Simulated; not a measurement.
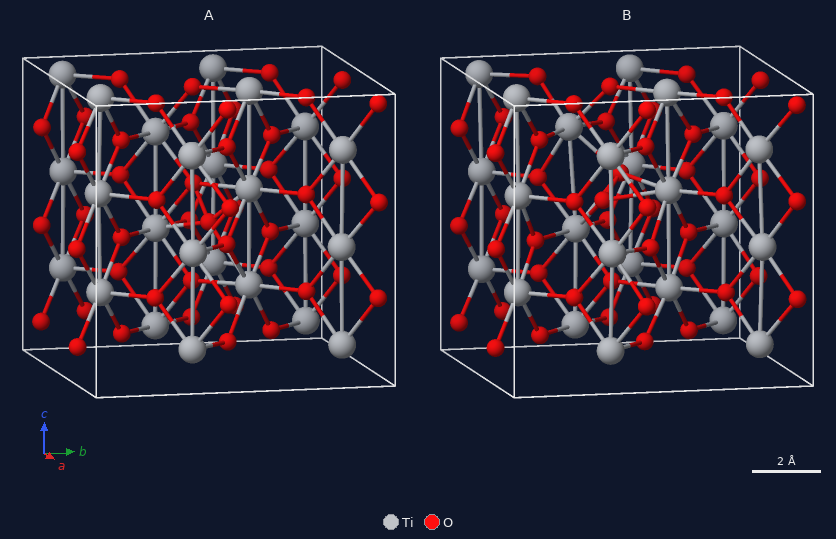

Two geometries of a defect cell of composition Ti₂₄O₄₉ (cell charge −2), drawn at one scale. One is the start of a relaxation, the other its converged end. The picture is a ball-and-stick view of the cell of the calculation (origin shifted), seen slightly off an axis.

Level of theory: DFT, PBEsol, PAW, plane waves. Settings: plane-wave cutoff 420 eV; k-point mesh 1 × 1 × 1; mesh shifted by (0.25, 0.25, 0.25); no spin polarisation; atoms relaxed in a fixed cell; force threshold 0.03 eV/Å; at most 80 steps.

Which geometry has the lower energy?

Structure B is the relaxed one. After 10 geometry steps the energy has fallen by 6.186 eV per cell of the calculation. The largest force component goes from 9.2 to 0.025 eV/Å. The atom that moves furthest is an O atom (1.09 Å along [1 −3 3]). By element the largest moves are O 1.09 Å, Ti 0.20 Å. The cell stays as it was. Among the contacts that change: O–Ti 2.245 → 3.269 Å, O–Ti 1.777 → 2.010 Å, O–Ti 1.957 → 2.187 Å, O–O 1.262 → 1.436 Å. Near contacts open, among them: O–Ti (2.24 → 3.27 Å). Among the angles between lasting bonds that change: Ti–O–O 164.8° → 97.9°, Ti–O–Ti 151.1° → 127.3°, Ti–O–Ti 131.6° → 112.9°.

Limits of the set-up: the cell is charged, on a uniform background, and energies carry no finite-size correction.

Time and hardware: the PBEsol relaxation behind this (73 atoms in its input) took 15 s of wall time on one NVIDIA GB300 GPU, with 8 threads of Arm Neoverse V2. Launch command: `dft run in.yaml --threads 8 --pin off --max-ram 118750MiB --runs-dir r --events-out ev --progress --plain --backend cuda --devices 0,`. The host was shared, and the program was a development build.
